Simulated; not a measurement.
# Band-structure calculation, with input and output: LiLaO2

LiLaO2 (4 atoms in the cell), computed with DFT, PBE, plane waves, PAW, no spin polarisation.

The structure was built on a prototype by a generator; it need not be a known phase. The geometry comes from this level: r2SCAN (a point of a series of strains). It belongs to a series of runs on one base structure; here: hydrostatic strain -5.5%. Figures and captions count atoms from 1; the log counts them from 0 in places.

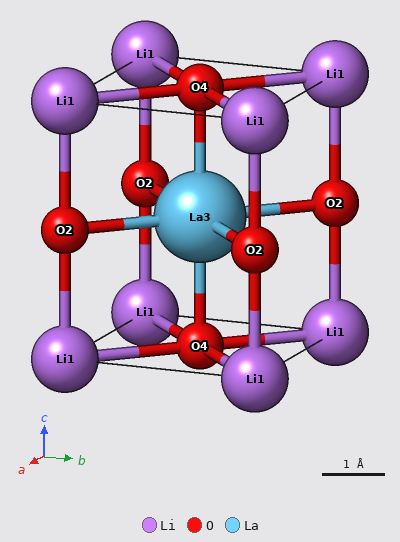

The structure as given in the input (ball-and-stick view of the cell of the calculation, seen slightly off an axis; atoms are numbered from 1 in the order of the input).

Results in brief:

```csv
quantity,value
outcome,converged
space group (tolerance 0.01 Å),P4/mmm (123)
electrons treated,26
free energy,−7594.5559 eV
Fermi energy,11.080 eV
gap on the k-point mesh,0.75 eV
pressure,28.55 GPa
largest force (length of the vector),under 0.001 eV/Å
hardware,"4 threads of an Arm (aarch64) CPU, shared host"
wall time,1.7 s (CPU time 5.7 s)
peak memory,0.38 GiB
```

Remarks:

The cell is under a pressure of 29 GPa at this level, so it is not at its volume of zero pressure.

Input:
```yaml
crystal:
  lattice:
    - [3.3630479049, 0.0, 0.0]
    - [0.0, 3.3630479049, 0.0]
    - [0.0, 0.0, 4.3417442357]
  atoms:
    - { symbol: Li, position: [0.0, 0.0, 0.0] }
    - { symbol: O, position: [0.0, 0.0, 0.5] }
    - { symbol: La, position: [0.5, 0.5, 0.5] }
    - { symbol: O, position: [0.5, 0.5, 0.0] }
kpoints:
  mp_grid: { grid: [8, 8, 6] }
  band_path:
    path:
      - [0.0, 0.0, 0.0]
      - [0.0, 0.5, 0.0]
      - [0.5, 0.5, 0.0]
      - [0.0, 0.0, 0.5]
      - [0.0, 0.5, 0.5]
      - [0.5, 0.5, 0.5]
    npoints: 1
hamiltonian:
  xc: pbe
scf:
  occupations: { method: fermi_dirac, width: 0.02 }
  n_extra_bands: 5
output:
  forces: true
  stress: true
  eigenvalues: true
  write_density: true
  write_potential: true
  elf: true
  volumetric_format: npy
```

Run as:
```bash
dft run input.yaml --threads 4 --pin off --max-ram 3686MiB --backend cpu --events-out ev --progress --plain --runs-dir out
```

What the program printed:
```
scf.n_extra_bands = 5 over 13 filled bands (N_el = 26.0): the run solves 18 bands
Engine: dft, aarch64-unknown-linux-gnu
Pseudopotentials: kind: paw
Pseudopotential: Li, paw, valence charge 3, recommended cutoff 420 eV (normal), Li.paw
Pseudopotential: O, paw, valence charge 6, recommended cutoff 420 eV (normal), O.paw
Pseudopotential: La, paw, valence charge 11, recommended cutoff 420 eV (normal), La.paw
Functional definition: PBE
  parameter kappa = 0.804
  parameter beta = 0.06672455060314922
  exchange = pbe_x(kappa = kappa, mu = beta*pi^2/3)
  correlation = pbe_c(beta = beta)
Crystal: 4 atoms, lattice volume = 49.106 Å³
Basis set: ecut = 420 eV, 975 PW (Γ), exchange–correlation on 48×48×60 points (8 copies of the dense FFT grid, shifted against one another)
Bands: 18, of which v1, the nominal top of the filled ones, is band 13 counted from 1 (12 counted from 0)
Symmetry: 16 space group operations
Space group: P4/mmm (ITA 123), of the structure as read, at distance tolerance 3.7e-5 Å
k-points: 60 of 384
Non-local potential: Li, projectors of the file, l = 0: 3, l = 1: 2, l = 2: 1
Non-local potential: O, projectors of the file, l = 0: 2, l = 1: 2, l = 2: 1
Non-local potential: La, projectors of the file, l = 0: 3, l = 1: 2, l = 2: 2, l = 3: 3
PAW form: soft (Blöchl's): semilocal exchange-correlation on the pseudo side does not see the compensation charge
PAW one-centre angular grid: Li, 110 points (default); XC on 64 Gauss nodes
PAW one-centre angular grid: O, 110 points (default); XC on 64 Gauss nodes
PAW one-centre angular grid: La, 590 points (default); XC on 64 Gauss nodes
Initial density: superposition of atomic densities (neutral atoms: chi_scale 0, normalization atom), corrected by the library's trained network
Initial wavefunctions: pseudopotential atomic-orbital guess
Functional: x = pbe(κ = 0.804, μ = 0.2195149727645171), c = pbe(β = 0.06672455060314922)
SCF iter   1: F=—  HF=-7594.557049 eV  |F-HF|=—  |Δ(HF+E_count)|=         —  Δρ=5.62e-3  dr2=9.95e-3  ethr=1.77e-3  ⟨swp⟩=5.7  Hψ=5207  notcnv=0
preconditioner: auto → none  [insulator: Δε(μ)=0.804 eV  Ē_g=13.123 eV  σ=0.020 eV  W_gap=1.00  n_scr=14 (ndim 8)  ℏωp=24.9 eV  f_vac=0.000  D(μ)=0.00/eV (n_scr^D=0)  ε∞_Penn≈4.6]
SCF iter   2: F=—  HF=-7594.556002 eV  |F-HF|=—  |Δ(HF+E_count)|=   1.05e-3  Δρ=3.13e-3  dr2=3.11e-3  ethr=3.83e-5  ⟨swp⟩=2.6  Hψ=2547  notcnv=0  defer=57
SCF iter   3: F=—  HF=-7594.555964 eV  |F-HF|=—  |Δ(HF+E_count)|=   3.71e-5  Δρ=1.82e-3  dr2=1.29e-3  ethr=1.20e-5  ⟨swp⟩=2.1  Hψ=1922  notcnv=0  defer=57
SCF iter   4: F=—  HF=-7594.555870 eV  |F-HF|=—  |Δ(HF+E_count)|=   9.47e-5  Δρ=3.52e-4  dr2=2.75e-5  ethr=4.98e-6  ⟨swp⟩=2.0  Hψ=1654  notcnv=0  defer=57
SCF iter   5: F=—  HF=-7594.555887 eV  |F-HF|=—  |Δ(HF+E_count)|=   1.75e-5  Δρ=7.22e-5  dr2=1.77e-6  ethr=1.06e-7  ⟨swp⟩=2.0  Hψ=1810  notcnv=0  defer=57
SCF iter   6: F=—  HF=-7594.555888 eV  |F-HF|=—  |Δ(HF+E_count)|=   7.45e-7  Δρ=6.57e-5  dr2=2.05e-6  ethr=6.79e-9  ⟨swp⟩=2.0  Hψ=1674  notcnv=0  defer=57
SCF iter   7: F=-7594.555888 eV  HF=-7594.555888 eV  |F-HF|=8.46e-9  |Δ(HF+E_count)|=   3.39e-7  Δρ=6.20e-6  dr2=9.28e-9  ethr=3.85e-10  ⟨swp⟩=10.8  Hψ=7733  notcnv=0
SCF 1 converged in 7 iterations: F = -7594.555888 eV  dr2 = 9.28e-9
  greatest PAW one-centre occupation: 1.000 electrons in one spin orbital (limit 2), on the Li atom at site 0 (counted from 0), in its partial waves of l = 0
```

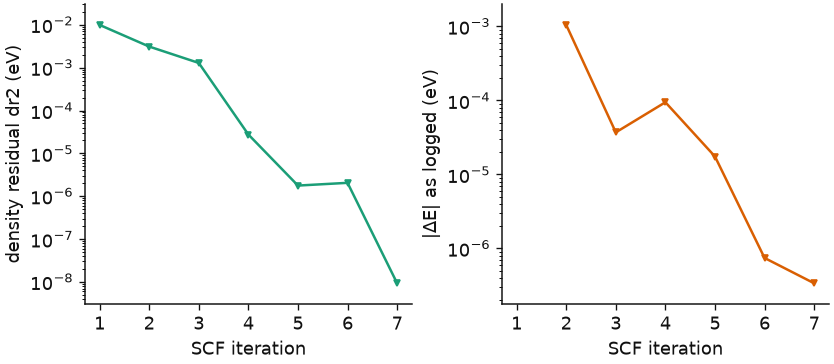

Convergence of the self-consistent field: density residual dr2 and size of the energy change against the SCF iteration. The residual falls almost steadily, with no more than small rises.

```
NSCF: frozen V_eff on 6 k-points
SCF converged after 7 iterations
Free energy (F): -7594.555888 eV
Harris-Foulkes:  -7594.555888 eV  (|F-HF|=8.46e-9)
Internal energy: -7594.555888 eV  (E = F + TS)
E sigma→0 (E₀):  -7594.555888 eV
Fermi energy:    11.079726 eV
--- Per-component energies (eV) ---
  E_band       = -62.094734
  E_kinetic    = 579.600944
  E_local      = -1021.431030  (includes V_loc(G=0)·N_el)
  E_nonlocal   = 161.620910
  E_hartree    = 363.032783
  E_xc         = -303.544213
  E_vxc        = -357.485477  (∫ρ·V_xc dr)
  E_paw        = -5756.126493  (= ΣΔE_a)
  E_vpaw       = -150.471093  (= ΣTr[D̂ρ^β])
  E_aug_tail   = 0.004901  (compensation charges beyond the density's cutoff)
  E_ewald      = -1617.713691
  E_smearing   = -0.000000  (= −TS)
  E_closure    = 0.000000  (closes the sum)
  Σ components = -7594.555888   (vs F -7594.555888, Δ=0.00e0)
--- Forces (eV/Å), atoms counted from 1 ---
  atom   1  Li    -0.00000000     0.00000000     0.00000000
  atom   2  O      0.00000000     0.00000000     0.00000000
  atom   3  La     0.00000000    -0.00000000    -0.00000000
  atom   4  O     -0.00000000    -0.00000000    -0.00000000
  max |Σ_I F_I| component: 5.13e-29 eV/Å
--- Stress (GPa, compression-positive) ---
       25.276522       0.000000      -0.000000
        0.000000      25.276522       0.000000
       -0.000000       0.000000      35.097610
  P = ⅓ Tr σ = 28.5502 GPa (285.502 kbar)
--- Band table (eV; the first three rows and the last of 60) ---
  k-point 0: bands = ["-34.7175", "-19.8807", "-6.8858", "-6.2637", "-4.4448", "-3.1233", "-3.1233", "7.3217", "8.3946", "8.3946", "8.7536", "8.7536", "10.6515", "11.4382", "14.4647", "15.2613", "15.9728", "16.3989"]
  k-point 1: bands = ["-34.7174", "-19.8649", "-7.2867", "-6.6747", "-3.2681", "-3.1093", "-3.1093", "7.3291", "8.3646", "8.3646", "8.6408", "8.6408", "9.7521", "11.4899", "14.7478", "15.2009", "15.9659", "16.1963"]
  k-point 2: bands = ["-34.7172", "-19.8328", "-8.0944", "-6.7460", "-3.0812", "-3.0812", "-1.4735", "7.2841", "7.9845", "8.2080", "8.2080", "8.5312", "8.5312", "11.6001", "15.0697", "15.3793", "15.9523", "16.0500"]
  k-point 59: bands = ["-34.7125", "-19.2191", "-8.0439", "-7.2813", "-4.8017", "-4.8017", "-0.1376", "6.4740", "6.4740", "7.0979", "7.3643", "9.5166", "9.5166", "15.5502", "15.5502", "15.7976", "15.7976", "15.9819"]
```

File bands.tsv:
```
# k_distance	band_0	band_1	band_2	band_3	band_4	band_5	band_6	band_7	band_8	band_9	band_10	band_11	band_12	band_13	band_14	band_15	band_16	band_17
# fermi_ev = 11.079726
# lock_threshold_ev = 1e-6
# [0, 0, 0] at k_distance = 0.000000
# [0, 0.5, 0] at k_distance = 0.934150
# [0.5, 0.5, 0] at k_distance = 1.868301
# [0, 0, 0.5] at k_distance = 3.374568
# [0, 0.5, 0.5] at k_distance = 4.308718
# [0.5, 0.5, 0.5] at k_distance = 5.242869
# levels_relative_to = fermi_ev
# free_energy_ev = -7594.555888
# largest_residual_norms_ev = 4.546e-3 3.433e-3 1.223e-3 8.530e-4 1.489e-3 1.856e-3 1.456e-3 6.311e-4 6.120e-4 6.629e-4 6.900e-4 6.633e-4 6.050e-4 1.072e-3 1.025e-3 1.979e-3 2.930e-3 2.187e-3
0.000000	-45.797198	-30.960440	-17.965514	-17.343470	-15.524511	-14.203011	-14.203011	-3.758075	-2.685158	-2.685158	-2.326142	-2.326142	-0.428194	0.358503	3.384966	4.181566	4.893110	5.319179
0.934150	-45.794699	-30.625377	-19.773005	-17.387111	-15.228365	-13.655425	-12.862894	-4.801419	-4.756356	-4.495275	-3.633730	-2.198199	-0.485286	4.176632	4.338006	4.415656	4.575517	4.621594
1.868301	-45.792460	-30.366805	-18.338109	-17.235724	-15.951710	-15.951710	-15.014589	-3.859660	-3.653217	-3.653217	-1.565954	-1.565954	-0.395012	2.356014	2.356014	4.527301	4.527301	5.029941
3.374568	-45.796878	-30.896305	-19.482989	-17.837754	-14.146666	-14.146666	-11.608736	-4.319289	-3.588616	-2.982060	-2.982060	-2.563023	-2.563023	0.579550	3.918588	4.627536	4.865882	4.931746
4.308718	-45.794453	-30.557189	-19.774833	-19.309416	-13.599791	-12.808081	-11.372860	-5.703114	-5.078230	-4.717944	-3.705036	-2.677420	-2.360005	3.374705	4.110108	4.440455	4.521915	4.897380
5.242869	-45.792240	-30.298810	-19.123622	-18.360993	-15.881423	-15.881423	-11.217285	-4.605742	-4.605742	-3.981837	-3.715388	-1.563130	-1.563130	4.470515	4.470515	4.717866	4.717866	4.902126
```

File v_z.tsv:
```
# z_ang	v_es[eV]	v_tot[eV]
# format = dft-planar-average/11
# xc	pbe
# density_cutoff_ev	1680
# datasets	Li=:simpson_from_first_knot:soft	O=:simpson_from_first_knot:soft	La=:simpson_from_first_knot:soft
# lattice	3.363047905	0.000000000	0.000000000
# lattice	0.000000000	3.363047905	0.000000000
# lattice	0.000000000	0.000000000	4.341744236
# sites	4
# site	3	0.000000000	0.000000000	0.000000000
# site	8	0.000000000	0.000000000	2.170872118
# site	57	1.681523952	1.681523952	2.170872118
# site	8	1.681523952	1.681523952	0.000000000
0.000000	4.283458e0	-6.408016e0
0.144725	4.854470e0	-5.653432e0
0.289450	6.381673e0	-3.626445e0
0.434174	8.320902e0	-9.230356e-1
0.578899	1.031056e1	1.863026e0
0.723624	1.147318e1	3.656085e0
0.868349	1.134272e1	3.767642e0
1.013074	1.061160e1	2.870867e0
1.157798	9.324897e0	9.823108e-1
1.302523	7.303837e0	-2.205315e0
1.447248	4.611957e0	-6.290585e0
1.591973	1.222476e0	-1.107004e1
1.736698	-2.022650e0	-1.549741e1
1.881423	-4.274657e0	-1.858005e1
2.026147	-5.538166e0	-2.033714e1
2.170872	-5.904058e0	-2.086129e1
2.315597	-5.538166e0	-2.033714e1
2.460322	-4.274657e0	-1.858005e1
2.605047	-2.022650e0	-1.549741e1
2.749771	1.222476e0	-1.107004e1
2.894496	4.611957e0	-6.290585e0
3.039221	7.303837e0	-2.205315e0
3.183946	9.324897e0	9.823108e-1
3.328671	1.061160e1	2.870867e0
3.473395	1.134272e1	3.767642e0
3.618120	1.147318e1	3.656085e0
3.762845	1.031056e1	1.863026e0
3.907570	8.320902e0	-9.230356e-1
4.052295	6.381673e0	-3.626445e0
4.197019	4.854470e0	-5.653432e0
```

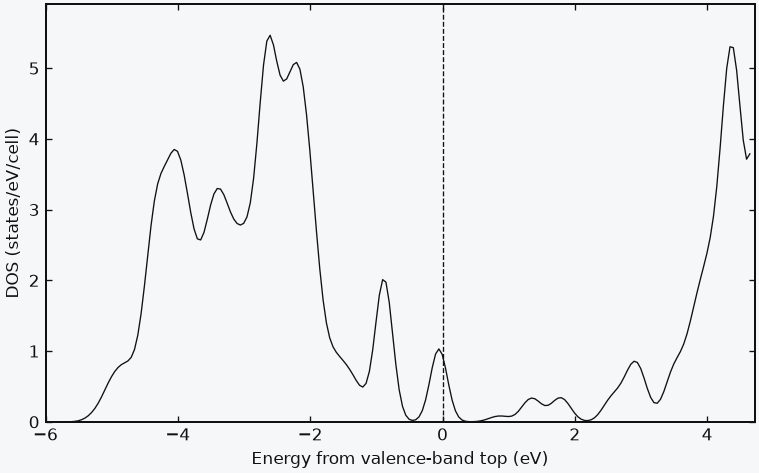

Density of states (the curve is built from the levels of the k mesh with Gaussians 0.3 eV wide, which also blur the band edges), with energies from the valence-band top. There is a gap of 0.75 eV on the k-point mesh. Small ripples come from the finite k-point mesh.

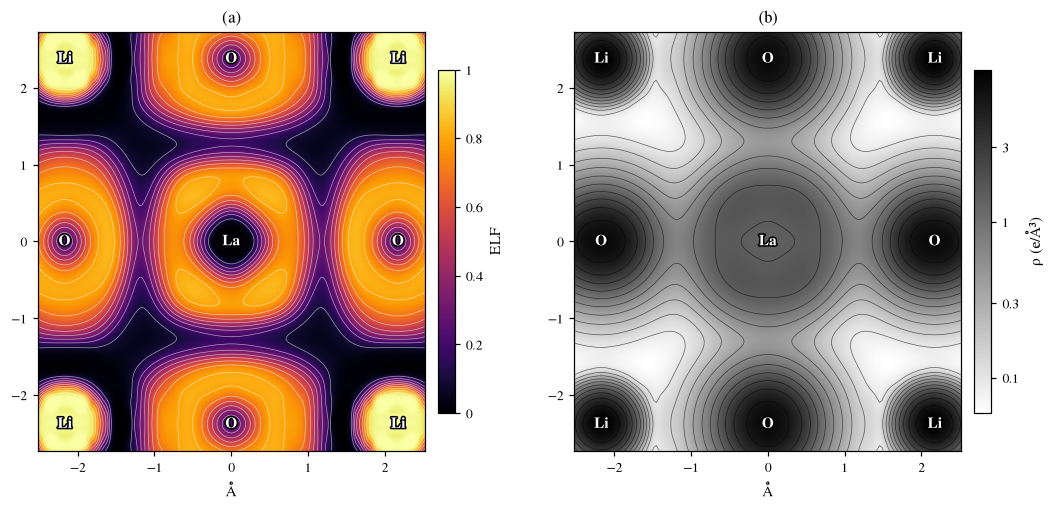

(a) ELF; (b) valence pseudo-density on the (110) plane of the conventional cell. The section cuts through Li, O and La sites. Li–O (2.17 Å): ρ at the midpoint is about 0.24 e/Å³; the ELF is about 0.50 at the midpoint. La–O (2.17 Å): ρ at the midpoint is about 0.76 e/Å³; the ELF is about 0.35 at the midpoint. La–O (2.38 Å): ρ is about 0.5 e/Å³ halfway, with its minimum of 0.45 e/Å³ about 1.3 Å from La; the ELF is about 0.25 at the midpoint. Away from the nuclei the density in this plane falls to 0.06 e/Å³ at its lowest. The strong features right at Li and La lie inside the PAW spheres (semicore, d or f shells) and say nothing about bonding. In a PAW calculation such maps are meaningful between the atoms, not at the nuclei.
